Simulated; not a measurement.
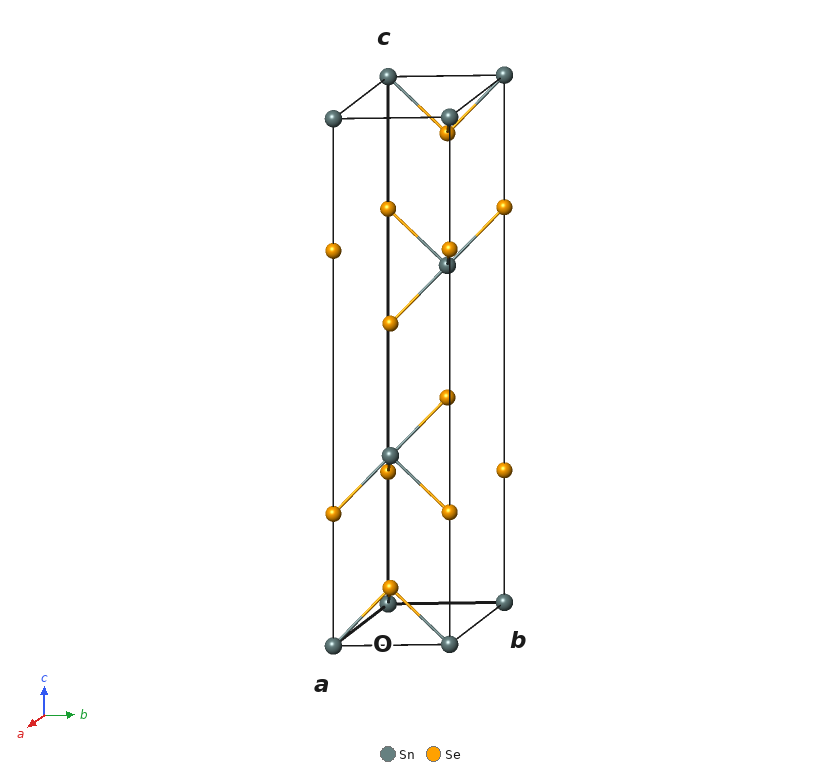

One unit cell is drawn above. Crystal: SnSe₂, the input geometry of an electronic-structure calculation (not necessarily at equilibrium); the starting structure was generated, so it need not be a known form of this composition. The drawing is computed from the coordinates (standard cell, symmetry found to 0.002 Å).

```cif
data_structure
_symmetry_space_group_name_H-M 'P 1'
_symmetry_Int_Tables_number 1
_cell_length_a 3.8246
_cell_length_b 3.8246
_cell_length_c 19.0053
_cell_angle_alpha 90.000
_cell_angle_beta 90.000
_cell_angle_gamma 120.000
_cell_volume 240.75
loop_
_atom_site_label
_atom_site_type_symbol
_atom_site_fract_x
_atom_site_fract_y
_atom_site_fract_z
_atom_site_occupancy
Sn1 Sn 0.00000 0.00000 0.00000 1
Se1 Se 0.33333 0.66667 0.91722 1
Se2 Se 0.00000 0.00000 0.74944 1
Sn2 Sn 0.66667 0.33333 0.33333 1
Se3 Se 0.00000 0.00000 0.25056 1
Se4 Se 0.66667 0.33333 0.08278 1
Sn3 Sn 0.33333 0.66667 0.66667 1
Se5 Se 0.66667 0.33333 0.58389 1
Se6 Se 0.33333 0.66667 0.41611 1
```

What is its point group?

-3m (D3d), order 12, trigonal system: one threefold axis, three twofold axes, three mirror planes, an inversion centre.

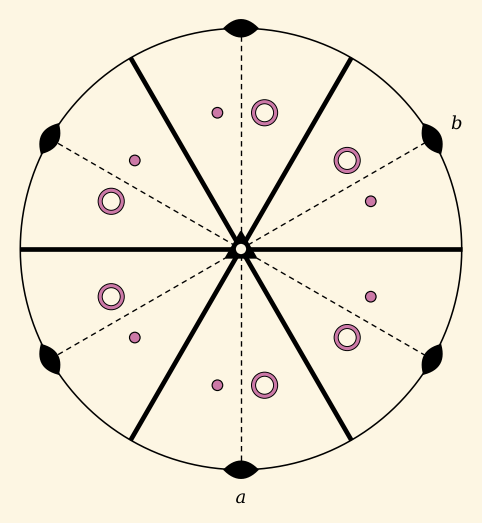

Stereographic projection: filled dots lie in the upper hemisphere, open rings in the lower; heavy lines are mirror planes (a heavy rim: a mirror in the plane of the page); lens, triangle, square and hexagon are 2-, 3-, 4- and 6-fold axes, a lens in an open square is −4, a triangle in an open hexagon −6; thin dashed diameters join the ends of axes that lie in the page; a small open circle marks inversion. The poles are one general form. The c axis points at the viewer.

What does this class allow?

Class -3m is centrosymmetric, so neither piezoelectric nor pyroelectric; it is not chiral. Its Laue class is -3m.

Timing: the HSE06 single point behind this (3 atoms in its input) took 34 s of wall time on 4 threads of Arm Neoverse N1. The command was `dft run input.yaml --threads 4 --pin off --max-ram 3686MiB --backend cpu --events-out ev --progress --plain --runs-dir out`. The host was shared, so the time is rough. The program was a development build.
